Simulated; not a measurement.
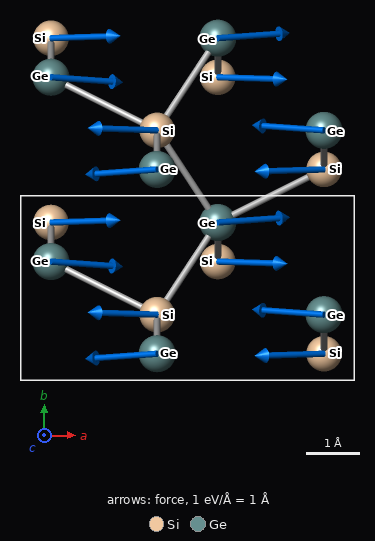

Starting geometry of solid SiGe (a generated structure, set up in Pna2_1) (coarse preliminary run) with the computed forces as blue arrows. A ball-and-stick model of the cell of the calculation, repeated 1 × 2 × 1 with one cell outlined, seen along the c axis.

Theory: DFT PBE, scalar-relativistic, plane waves, PAW.

Input
```yaml
crystal:
  lattice:
    - [6.3422325, 0.0, 0.0]
    - [0.0, 3.50289043, 0.0]
    - [0.0, 0.0, 6.01658608]
  atoms:
    - { symbol: Si, position: [0.90908056, 0.14397041, 0.56295585] }
    - { symbol: Si, position: [0.59091944, 0.64397041, 0.06295585] }
    - { symbol: Si, position: [0.09091944, 0.85602959, 0.06295585] }
    - { symbol: Si, position: [0.40908056, 0.35602959, 0.56295585] }
    - { symbol: Ge, position: [0.40908056, 0.14397041, 0.93704415] }
    - { symbol: Ge, position: [0.90908056, 0.35602959, 0.93704415] }
    - { symbol: Ge, position: [0.59091944, 0.85602959, 0.43704415] }
    - { symbol: Ge, position: [0.09091944, 0.64397041, 0.43704415] }
basis:
  ecutwfc: 420
kpoints:
  mp_grid: { grid: [4, 6, 4] }
hamiltonian:
  xc: pbe
scf:
  occupations: { method: gaussian, width: 0.1 }
  lower_state_search: "off"
output:
  forces: true
  stress: true
  eigenvalues: true
relax:
  adjacent_minimum: "off"
  f_tol: 0.04
  max_steps: 70
  cell: { stress_tol: 0.4 }
```

Command:
```bash
dft run input.yaml --threads 1 --pin off --max-ram 2560MiB --backend cpu --events-out ev --progress --plain --runs-dir out
```

**What follows when this structure is relaxed?**

It isn't relaxed: the largest force vector, on Ge atoms, is 1.59 eV/Å. The final displacements follow the starting forces only in part (cosine between the two patterns 0.51). After 3 accepted moves (5 points after the start) the energy has fallen by 257 meV per atom. The largest force component goes from 1.4 to 0.012 eV/Å. Pressure: 24.13 GPa at the start and 0.05 GPa at the end. The line search rejected the trial step at point 3 of the run, counted from 0. The SCF was repeated once at an unchanged geometry on a basis and grid sized afresh for the cell, which shifted the energy by 2.3 meV per atom at most. The largest moves relative to the cell, 0.067 Å, are those of Ge5, Ge6, Ge7 and Ge8. Ge8 goes roughly along [1 −3 −1]. By element the largest moves are Ge 0.067 Å, Si 0.054 Å. Cell: a 6.342 → 6.798 Å (+7.2 %), b 3.503 → 3.791 Å (+8.2 %), c 6.017 → 6.286 Å (+4.5 %). Volume +21.2 %. Near-neighbour distances that change, for instance: Si1–Ge8 2.230 → 2.434 Å, Si1–Ge6 2.370 → 2.488 Å, Si1–Ge7 2.380 → 2.479 Å. Bond angles that change, for instance: Si1–Ge6–Si3 94.4° → 91.4°, Ge6–Si1–Ge8 124.7° → 127.4°, Ge6–Si1–Ge8 94.4° → 92.3°. The space group stays Pna2_1 (No. 33).

The PBE cell relaxation behind this (8 atoms in its input) took 2 min of wall time on one thread of Arm Neoverse V2, with a peak memory of 0.47 GiB. The host was shared, and the program was a development build.
